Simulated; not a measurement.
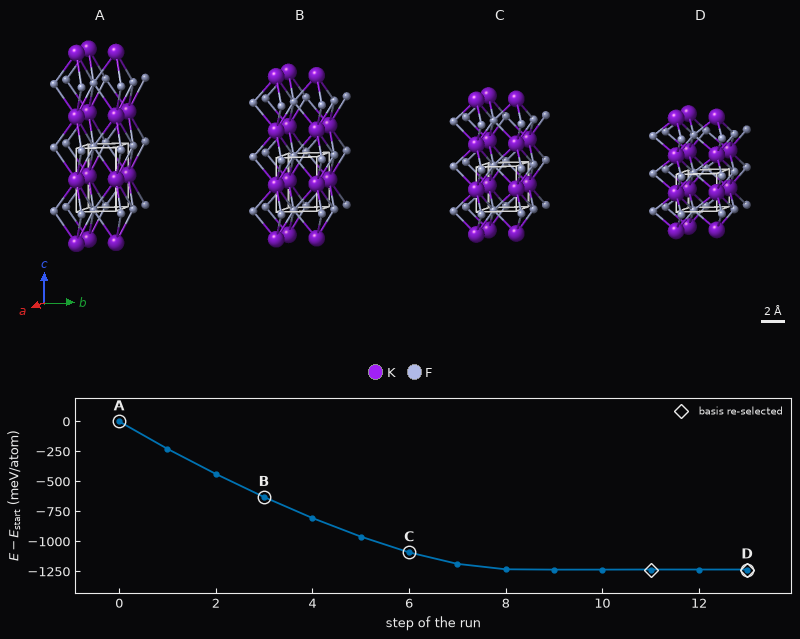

Frames of a relaxation of solid KF (a generated structure, set up in P-6m2), marked on the history of the run. Style: ball-and-stick. Shown: the cell of the calculation, repeated 1 × 1 × 2 with one cell outlined, slightly off an axis.

The calculation used an electronic-structure code, DFT PBE, scalar-relativistic, plane waves, PAW. (plane-wave cutoff 420 eV; k-point mesh 12 × 12 × 6; occupations gaussian; smearing width 0.02 eV; no spin polarisation; cell and atoms relaxed; force threshold 0.01 eV/Å; at most 80 steps)

Question: Describe the path.

Answer: The energy falls by 1234 meV per atom in 11 accepted moves (13 points after the start). All forces vanish by symmetry, so only the cell relaxes. The pressure goes from −3.77 to −0.01 GPa. The SCF was repeated twice at an unchanged geometry on a basis and grid sized afresh for the cell, which shifted the energy by 0.9 meV per atom at most. The atoms keep their places relative to the cell (all moves are under 0.005 Å). The volume changes by −37.7 %, with a = b 3.602 → 3.693 Å (+2.5 %), c 5.676 → 3.362 Å (−40.8 %). Among the contacts that change: K–K 5.676 → 3.362 Å, F–K 3.518 → 2.715 Å. The space group stays P-6m2 (No. 187). Energy changes below include the shifts from bases selected anew. From step 0 to 3: volume −10.5 %, energy −630 meV per atom. From step 3 to 6: volume −19.6 %, energy −461 meV per atom. From step 6 to 13: volume −13.4 %, energy −143 meV per atom.

```json
{"step": "0", "E − E(0), meV/atom": "0.00", "pressure, GPa": "-3.77", "volume, Å³/atom": "31.887", "note": ""}
{"step": "1", "E − E(0), meV/atom": "-228.25", "pressure, GPa": "-4.10", "volume, Å³/atom": "31.030", "note": ""}
{"step": "2", "E − E(0), meV/atom": "-437.03", "pressure, GPa": "-4.34", "volume, Å³/atom": "29.872", "note": ""}
{"step": "3", "E − E(0), meV/atom": "-629.82", "pressure, GPa": "-4.48", "volume, Å³/atom": "28.537", "note": ""}
{"step": "4", "E − E(0), meV/atom": "-804.83", "pressure, GPa": "-4.48", "volume, Å³/atom": "27.061", "note": ""}
{"step": "5", "E − E(0), meV/atom": "-959.35", "pressure, GPa": "-4.01", "volume, Å³/atom": "24.559", "note": ""}
{"step": "6", "E − E(0), meV/atom": "-1090.89", "pressure, GPa": "-3.29", "volume, Å³/atom": "22.934", "note": ""}
{"step": "7", "E − E(0), meV/atom": "-1186.62", "pressure, GPa": "-2.05", "volume, Å³/atom": "21.418", "note": ""}
{"step": "8", "E − E(0), meV/atom": "-1231.87", "pressure, GPa": "0.00", "volume, Å³/atom": "19.866", "note": ""}
{"step": "9", "E − E(0), meV/atom": "-1234.60", "pressure, GPa": "0.08", "volume, Å³/atom": "19.886", "note": ""}
{"step": "10", "E − E(0), meV/atom": "-1234.47", "pressure, GPa": "-0.03", "volume, Å³/atom": "19.960", "note": ""}
{"step": "11", "E − E(0), meV/atom": "-1233.59", "pressure, GPa": "-0.17", "volume, Å³/atom": "19.960", "note": "same geometry, new basis"}
{"step": "12", "E − E(0), meV/atom": "-1233.86", "pressure, GPa": "0.01", "volume, Å³/atom": "19.858", "note": ""}
{"step": "13", "E − E(0), meV/atom": "-1233.68", "pressure, GPa": "-0.01", "volume, Å³/atom": "19.858", "note": "same geometry, new basis"}
```

Timing: the PBE cell relaxation behind this (2 atoms in its input) needed 54 s (wall time) on one thread of AMD EPYC 7B13 (Zen 3), with a peak memory of 0.42 GiB. The command was `dft run input.yaml --threads 1 --pin off --max-ram 2560MiB --backend cpu --events-out ev --progress --plain --runs-dir out`. The host was shared, so the time is rough. The program was a development build.
